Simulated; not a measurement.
**Band-structure calculation of CaTiO₃**

- system: CaTiO₃ (5 atoms in the cell)
- method: DFT, PBE, plane waves, PAW, no spin polarisation

The structure was built on a prototype by a generator; it need not be a known phase. The geometry comes from this level: r2SCAN (a point of a series of strains). It belongs to a series of runs on one base structure; here: hydrostatic strain -2.0%. Figures and captions count atoms from 1; the log counts them from 0 in places.

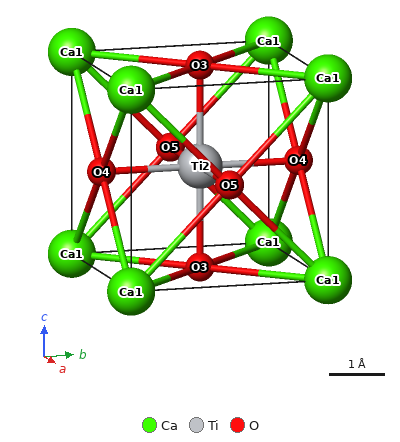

**Figure 1.** The structure as given in the input (ball-and-stick view of the cell of the calculation, seen slightly off an axis; atoms are numbered from 1 in the order of the input). An atom can appear more than once, as a periodic image.

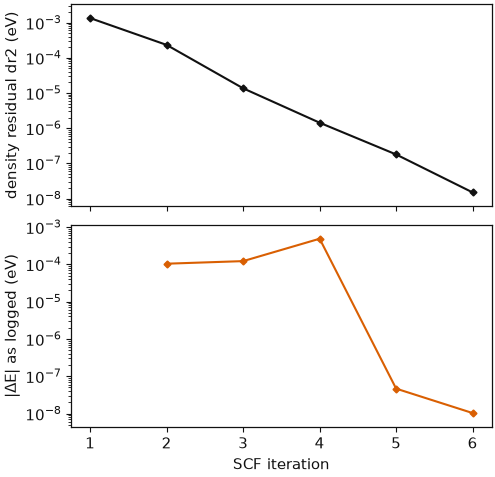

**Figure 2.** Convergence of the self-consistent field: density residual dr2 and size of the energy change against the SCF iteration. The residual falls at every step.

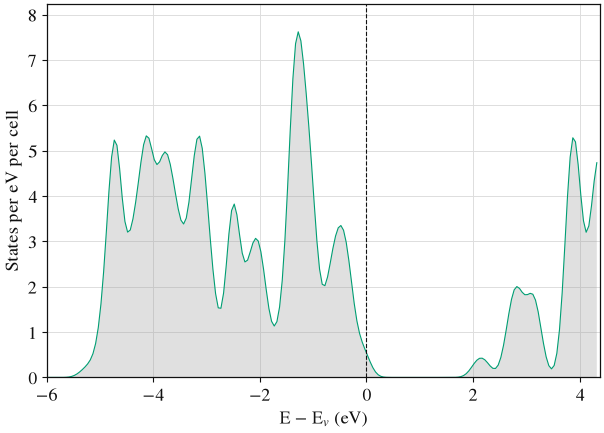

**Figure 3.** Density of states (the curve is built from the levels of the k mesh with Gaussians 0.3 eV wide, which also blur the band edges), with energies from the valence-band top. There is a gap of 2.04 eV on the k-point mesh. Small ripples come from the finite k-point mesh.

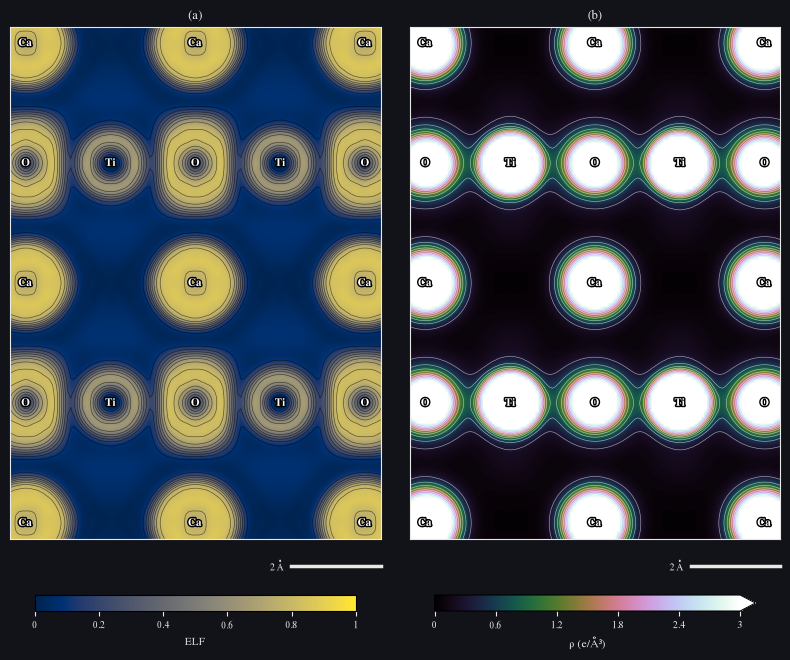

**Figure 4.** (a) ELF; (b) valence pseudo-density on the (101̄) plane of the conventional cell. Atoms in the plane: Ca, Ti and O. Ti–O (1.89 Å): the density is about 0.82 e/Å³ at the midpoint; the ELF is about 0.25 at the midpoint. Ca–O (2.67 Å): ρ is about 0.13 e/Å³ halfway; the ELF is about 0.05 at the midpoint, which marks ionic bonding with no shared pair. Away from the nuclei the density in this plane falls to 0.03 e/Å³ at its lowest. The strong features right at Ca and Ti lie inside the PAW spheres (semicore, d or f shells) and say nothing about bonding. The fields are those of the smooth PAW valence density.

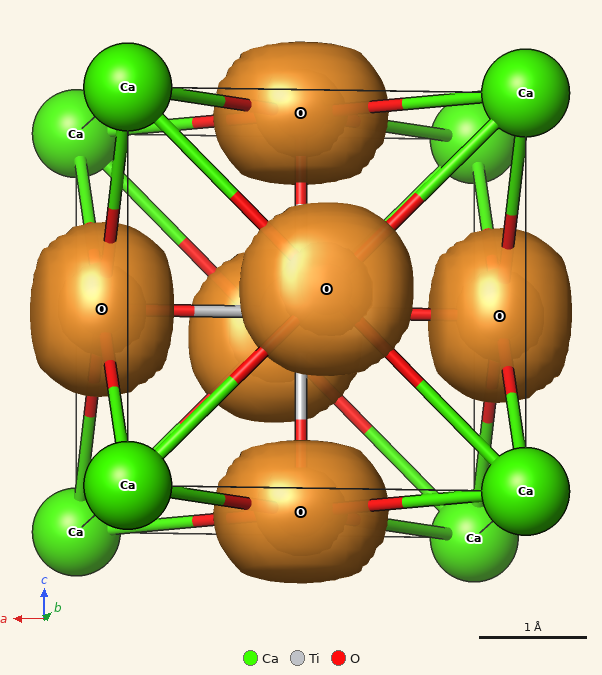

**Figure 5.** Isosurface of the electron localisation function at 0.75 (orange), seen at an oblique angle. Only the valence region is drawn (cores and ρ < 0.01 e/Å³ removed). Sticks mark near contacts. The outline is the cell set on symmetry axes. Values along some short contacts: Ti–O (1.89 Å): the ELF is about 0.25 at the midpoint. Ca–O (2.67 Å): the ELF is about 0.05 at the midpoint, as expected for ionic bonding with no shared pair.

These pictures come from the run below.

### Input file
```yaml
crystal:
  lattice:
    - [3.7749779278, 0.0, 0.0]
    - [0.0, 3.7749779278, 0.0]
    - [0.0, 0.0, 3.7749779278]
  atoms:
    - { symbol: Ca, position: [0.0, 0.0, 0.0] }
    - { symbol: Ti, position: [0.5, 0.5, 0.5] }
    - { symbol: O, position: [0.5, 0.5, 0.0] }
    - { symbol: O, position: [0.5, 0.0, 0.5] }
    - { symbol: O, position: [0.0, 0.5, 0.5] }
kpoints:
  mp_grid: { grid: [6, 6, 6] }
  band_path:
    path: [[0.0, 0.0, 0.0], [0.0, 0.5, 0.0], [0.5, 0.5, 0.0], [0.5, 0.5, 0.5]]
    npoints: 1
hamiltonian:
  xc: pbe
scf:
  occupations: { method: fermi_dirac, width: 0.02 }
  n_extra_bands: 5
output:
  forces: true
  stress: true
  eigenvalues: true
  write_density: true
  write_potential: true
  elf: true
  volumetric_format: npy
```

Launched with:
```bash
dft run input.yaml --threads 2 --pin off --max-ram 29491MiB --backend cpu --events-out ev --progress --plain --runs-dir out
```

### What the program printed
```
scf.n_extra_bands = 5 over 20 filled bands (N_el = 40.0): the run solves 25 bands
Engine: dft, x86_64-unknown-linux-gnu
Pseudopotentials: kind: paw
Pseudopotential: Ca, paw, valence charge 10, recommended cutoff 420 eV (normal), Ca.paw
Pseudopotential: Ti, paw, valence charge 12, recommended cutoff 420 eV (normal), Ti.paw
Pseudopotential: O, paw, valence charge 6, recommended cutoff 420 eV (normal), O.paw
Functional definition: PBE
  parameter kappa = 0.804
  parameter beta = 0.06672455060314922
  exchange = pbe_x(kappa = kappa, mu = beta*pi^2/3)
  correlation = pbe_c(beta = beta)
Crystal: 5 atoms, lattice volume = 53.795 Å³
Basis set: ecut = 420 eV, 1021 PW (Γ), exchange–correlation on 54×54×54 points (8 copies of the dense FFT grid, shifted against one another)
Bands: 25, of which v1, the nominal top of the filled ones, is band 20 counted from 1 (19 counted from 0)
Symmetry: 48 space group operations
Space group: Pm-3m (ITA 221), of the structure as read, at distance tolerance 3.8e-5 Å
k-points: 20 of 216
Non-local potential: Ca, projectors of the file, l = 0: 3, l = 1: 2, l = 2: 2
Non-local potential: Ti, projectors of the file, l = 0: 3, l = 1: 2, l = 2: 3, l = 3: 1
Non-local potential: O, projectors of the file, l = 0: 2, l = 1: 2, l = 2: 1
PAW form: soft (Blöchl's): semilocal exchange-correlation on the pseudo side does not see the compensation charge
PAW one-centre angular grid: Ca, 110 points (default); XC on 64 Gauss nodes
PAW one-centre angular grid: Ti, 590 points (default); XC on 64 Gauss nodes
PAW one-centre angular grid: O, 110 points (default); XC on 64 Gauss nodes
Initial density: superposition of atomic densities (neutral atoms: chi_scale 0, normalization atom), corrected by the library's trained network
Initial wavefunctions: pseudopotential atomic-orbital guess
Functional: x = pbe(κ = 0.804, μ = 0.2195149727645171), c = pbe(β = 0.06672455060314922)
SCF iter   1: F=—  HF=-6026.581746 eV  |F-HF|=—  |Δ(HF+E_count)|=         —  Δρ=2.23e-3  dr2=1.35e-3  ethr=1.77e-3  ⟨swp⟩=7.5  Hψ=2623  notcnv=0
preconditioner: auto → Resta (q_TF=auto, 2.597 Å⁻¹)  ε∞=5.1  [insulator: Δε(μ)=2.018 eV  Ē_g=13.769 eV  σ=0.020 eV  W_gap=1.00  n_scr=18 (ndim 8)  ℏωp=27.7 eV  f_vac=0.000  D(μ)=0.00/eV (n_scr^D=0)  ε∞_Penn≈5.1]
SCF iter   2: F=—  HF=-6026.581642 eV  |F-HF|=—  |Δ(HF+E_count)|=   1.04e-4  Δρ=1.05e-3  dr2=2.33e-4  ethr=3.38e-6  ⟨swp⟩=2.0  Hψ=872  notcnv=0  defer=8
SCF iter   3: F=—  HF=-6026.581764 eV  |F-HF|=—  |Δ(HF+E_count)|=   1.22e-4  Δρ=1.68e-4  dr2=1.36e-5  ethr=5.83e-7  ⟨swp⟩=2.2  Hψ=649  notcnv=0  defer=8
SCF iter   4: F=—  HF=-6026.581278 eV  |F-HF|=—  |Δ(HF+E_count)|=   4.86e-4  Δρ=5.09e-5  dr2=1.43e-6  ethr=3.41e-8  ⟨swp⟩=2.0  Hψ=867  notcnv=0  defer=8
SCF iter   5: F=—  HF=-6026.581278 eV  |F-HF|=—  |Δ(HF+E_count)|=   4.65e-8  Δρ=2.37e-5  dr2=1.79e-7  ethr=3.58e-9  ⟨swp⟩=2.0  Hψ=757  notcnv=0  defer=8
SCF iter   6: F=-6026.581278 eV  HF=-6026.581278 eV  |F-HF|=4.24e-9  |Δ(HF+E_count)|=   1.03e-8  Δρ=7.19e-6  dr2=1.49e-8  ethr=2.50e-10  ⟨swp⟩=11.2  Hψ=2984  notcnv=0
SCF 1 converged in 6 iterations: F = -6026.581278 eV  dr2 = 1.49e-8
  greatest PAW one-centre occupation: 0.999 electrons in one spin orbital (limit 2), on the Ti atom at site 1 (counted from 0), in its partial waves of l = 0
NSCF: frozen V_eff on 4 k-points
SCF converged after 6 iterations
Free energy (F): -6026.581278 eV
Harris-Foulkes:  -6026.581278 eV  (|F-HF|=4.24e-9)
Internal energy: -6026.581278 eV  (E = F + TS)
E sigma→0 (E₀):  -6026.581278 eV
Fermi energy:    11.320206 eV
--- Per-component energies (eV) ---
  E_band       = -242.298598
  E_kinetic    = 1087.970187
  E_local      = -2368.839192  (includes V_loc(G=0)·N_el)
  E_nonlocal   = 209.672163
  E_hartree    = 876.053992
  E_xc         = -461.910817
  E_vxc        = -583.476981  (∫ρ·V_xc dr)
  E_paw        = -2378.647379  (= ΣΔE_a)
  E_vpaw       = -339.743385  (= ΣTr[D̂ρ^β])
  E_aug_tail   = 0.007521  (compensation charges beyond the density's cutoff)
  E_ewald      = -2990.887753
  E_smearing   = -0.000000  (= −TS)
  E_closure    = -0.000000  (closes the sum)
  Σ components = -6026.581278   (vs F -6026.581278, Δ=0.00e0)
--- Forces (eV/Å), atoms counted from 1 ---
  atom   1  Ca    -0.00000000    -0.00000000     0.00000000
  atom   2  Ti     0.00000000    -0.00000000     0.00000000
  atom   3  O      0.00000000     0.00000000    -0.00000000
  atom   4  O     -0.00000000    -0.00000000    -0.00000000
  atom   5  O      0.00000000     0.00000000     0.00000000
  max |Σ_I F_I| component: 5.63e-29 eV/Å
--- Stress (GPa, compression-positive) ---
       17.711887      -0.000000       0.000000
       -0.000000      17.711887       0.000000
        0.000000       0.000000      17.711887
  P = ⅓ Tr σ = 17.7119 GPa (177.119 kbar)
--- Band table (eV; the first three rows and the last of 20) ---
  k-point 0: bands = ["-45.7415", "-28.8163", "-22.0841", "-22.0841", "-22.0841", "-9.7868", "-9.7868", "-9.7868", "-7.6172", "-6.4629", "-6.4629", "7.1115", "7.1115", "7.1115", "8.9863", "8.9863", "8.9863", "9.8995", "9.8995", "9.8995", "12.3352", "12.3352", "12.3352", "14.9837", "14.9837"]
  k-point 1: bands = ["-45.7409", "-28.8142", "-22.1125", "-22.0828", "-22.0828", "-9.8915", "-9.7831", "-9.7831", "-7.4078", "-6.4508", "-6.3460", "6.7809", "7.1117", "7.1117", "8.6003", "8.6003", "8.7328", "9.0075", "9.7603", "9.7603", "12.3900", "13.0005", "13.0005", "15.2563", "15.3714"]
  k-point 2: bands = ["-45.7398", "-28.8100", "-22.1684", "-22.0802", "-22.0802", "-10.0742", "-9.7757", "-9.7757", "-7.0036", "-6.4264", "-6.0955", "6.0332", "7.1644", "7.1644", "7.8015", "7.9118", "7.9118", "8.2952", "9.6309", "9.6309", "12.5061", "14.0972", "14.0972", "15.3653", "16.1662"]
  k-point 19: bands = ["-45.7348", "-28.7898", "-22.1870", "-22.1870", "-22.1870", "-9.8926", "-9.8926", "-9.8926", "-5.8694", "-5.8694", "-5.8694", "5.4991", "5.5730", "5.5730", "5.5730", "5.6987", "5.6987", "10.2990", "10.2990", "10.2990", "15.3524", "15.3524", "15.3524", "16.2646", "16.2646"]
```

### File bands.tsv
```
# k_distance	band_0	band_1	band_2	band_3	band_4	band_5	band_6	band_7	band_8	band_9	band_10	band_11	band_12	band_13	band_14	band_15	band_16	band_17	band_18	band_19	band_20	band_21	band_22	band_23	band_24
# fermi_ev = 11.320206
# lock_threshold_ev = 1e-6
# [0, 0, 0] at k_distance = 0.000000
# [0, 0.5, 0] at k_distance = 0.832215
# [0.5, 0.5, 0] at k_distance = 1.664430
# [0.5, 0.5, 0.5] at k_distance = 2.496645
# levels_relative_to = fermi_ev
# free_energy_ev = -6026.581278
# largest_residual_norms_ev = 3.909e-4 6.589e-4 7.009e-4 5.890e-4 6.784e-4 8.062e-4 6.246e-4 7.001e-4 1.888e-4 3.056e-4 7.559e-4 7.494e-4 1.005e-3 1.195e-3 3.551e-4 6.636e-4 1.466e-3 1.597e-3 1.261e-3 9.585e-4 9.577e-4 8.199e-4 1.244e-3 1.941e-3 2.761e-3
0.000000	-57.061717	-40.136486	-33.404330	-33.404330	-33.404330	-21.107035	-21.107035	-21.107035	-18.937389	-17.783063	-17.783063	-4.208683	-4.208683	-4.208683	-2.333919	-2.333919	-2.333919	-1.420666	-1.420666	-1.420666	1.015033	1.015033	1.015033	3.663470	3.663470
0.832215	-57.059435	-40.128065	-33.516101	-33.399140	-33.399140	-21.476261	-21.092150	-21.092150	-18.130642	-17.734261	-17.273721	-5.720054	-3.988985	-3.988985	-3.941866	-3.843336	-3.843336	-3.219472	-1.732821	-1.732821	1.247726	3.286724	3.286724	4.057257	5.319397
1.664430	-57.057191	-40.118342	-33.513958	-33.513958	-33.394260	-21.291610	-21.291610	-21.072769	-18.140603	-17.046739	-17.046739	-6.329706	-5.817504	-5.641078	-4.189644	-4.189644	-3.108762	-3.108762	-2.658882	-1.130149	3.292620	3.292620	3.684753	5.108050	5.608791
2.496645	-57.054979	-40.109960	-33.507185	-33.507185	-33.507185	-21.212834	-21.212834	-21.212834	-17.189615	-17.189615	-17.189615	-5.821122	-5.747197	-5.747197	-5.747197	-5.621471	-5.621471	-1.021186	-1.021186	-1.021186	4.032214	4.032214	4.032214	4.944424	4.944424
```

### File rho_z.tsv
```
# z_ang	rho[e/angstrom^3]
# format = dft-planar-average/11
# lattice	3.774977928	0.000000000	0.000000000
# lattice	0.000000000	3.774977928	0.000000000
# lattice	0.000000000	0.000000000	3.774977928
# sites	5
# site	20	0.000000000	0.000000000	0.000000000
# site	22	1.887488964	1.887488964	1.887488964
# site	8	1.887488964	1.887488964	0.000000000
# site	8	1.887488964	0.000000000	1.887488964
# site	8	0.000000000	1.887488964	1.887488964
0.000000	1.066148e0
0.139814	1.007837e0
0.279628	8.475194e-1
0.419442	6.337651e-1
0.559256	4.348253e-1
0.699070	2.962938e-1
0.838884	2.268002e-1
0.978698	2.218922e-1
1.118512	2.886173e-1
1.258326	4.546977e-1
1.398140	7.472741e-1
1.537954	1.133625e0
1.677768	1.497997e0
1.817582	1.713858e0
1.957396	1.713858e0
2.097210	1.497997e0
2.237024	1.133625e0
2.376838	7.472741e-1
2.516652	4.546977e-1
2.656466	2.886173e-1
2.796280	2.218922e-1
2.936094	2.268002e-1
3.075908	2.962938e-1
3.215722	4.348253e-1
3.355536	6.337651e-1
3.495350	8.475194e-1
3.635164	1.007837e0
```

### File v_z.tsv
```
# z_ang	v_es[eV]	v_tot[eV]
# format = dft-planar-average/11
# xc	pbe
# density_cutoff_ev	1680
# datasets	Ca=:simpson_from_first_knot:soft	Ti=:simpson_from_first_knot:soft	O=:simpson_from_first_knot:soft
# lattice	3.774977928	0.000000000	0.000000000
# lattice	0.000000000	3.774977928	0.000000000
# lattice	0.000000000	0.000000000	3.774977928
# sites	5
# site	20	0.000000000	0.000000000	0.000000000
# site	22	1.887488964	1.887488964	1.887488964
# site	8	1.887488964	1.887488964	0.000000000
# site	8	1.887488964	0.000000000	1.887488964
# site	8	0.000000000	1.887488964	1.887488964
0.000000	4.165207e-2	-1.223324e1
0.139814	6.246352e-1	-1.147445e1
0.279628	2.283595e0	-9.346808e0
0.419442	4.579857e0	-6.322997e0
0.559256	7.144678e0	-2.959292e0
0.699070	9.226086e0	-1.540788e-1
0.838884	1.025866e1	1.276888e0
0.978698	1.033332e1	1.299692e0
1.118512	9.607145e0	5.448161e-2
1.258326	7.637657e0	-3.061822e0
1.398140	4.599594e0	-7.473688e0
1.537954	1.740401e0	-1.153333e1
1.677768	-4.977789e-1	-1.460756e1
1.817582	-1.754410e0	-1.628770e1
1.957396	-1.754410e0	-1.628770e1
2.097210	-4.977789e-1	-1.460756e1
2.237024	1.740401e0	-1.153333e1
2.376838	4.599594e0	-7.473688e0
2.516652	7.637657e0	-3.061822e0
2.656466	9.607145e0	5.448161e-2
2.796280	1.033332e1	1.299692e0
2.936094	1.025866e1	1.276888e0
3.075908	9.226086e0	-1.540788e-1
3.215722	7.144678e0	-2.959292e0
3.355536	4.579857e0	-6.322997e0
3.495350	2.283595e0	-9.346808e0
3.635164	6.246352e-1	-1.147445e1
```

### Results in brief

```csv
quantity,value
outcome,converged
space group (tolerance 0.01 Å),Pm-3m (221)
electrons treated,40
free energy,−6026.5813 eV
Fermi energy,11.320 eV
gap on the k-point mesh,2.04 eV
pressure,17.71 GPa
largest force (length of the vector),under 0.001 eV/Å
hardware,"2 threads of AMD EPYC (Zen 3), 1656 GiB of memory available, shared host"
wall time,1 s (CPU time 1.8 s)
peak memory,0.48 GiB
```

The cell is under a pressure of 17.7 GPa at this level, so it is not at its volume of zero pressure.
